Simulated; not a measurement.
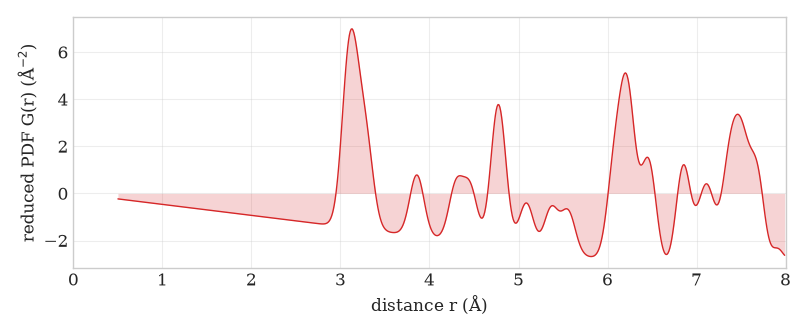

The curve is a calculated X-ray PDF: distances of the static structure, each pair weighted by the product of the atomic numbers (X-ray weights at Q = 0), broadened by Gaussians with σ = 0.08 Å. No termination ripples are included.

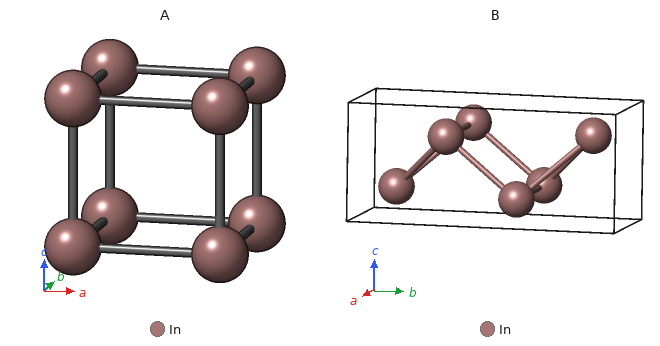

Candidate polymorphs:

A. In, a = 3.091 Å, b = 3.091 Å, c = 3.091 Å, α = 90.00°, β = 90.00°, γ = 90.00°, Pm-3m

B. In, a = 3.110 Å, b = 9.002 Å, c = 3.856 Å, α = 90.00°, β = 93.26°, γ = 90.00°, C2/c

Origins: A, the input geometry of an electronic-structure calculation (not necessarily at equilibrium); the starting structure was generated, so it need not be a known form of this composition; B, the geometry relaxed with DFT, r2SCAN, plane waves (500 eV) with PAW, scalar-relativistic; the starting structure was generated, so it need not be a known form of this composition.

Which candidate gives this PDF?

Candidate B, In, C2/c (first clear peaks at 3.13 Å (In–In) and 3.86 Å (In–In)). A would give first clear peaks at 3.09 Å (In–In) and 4.37 Å (In–In).

Run times: of two timed runs behind this, the shorter needed 3.6 s of wall time and the longer 12 min, on one thread of Intel Xeon Platinum 8259CL (Skylake/Cascade Lake). Of these: r2SCAN relaxation, 12 min. The hosts were shared, and the program was a development build.
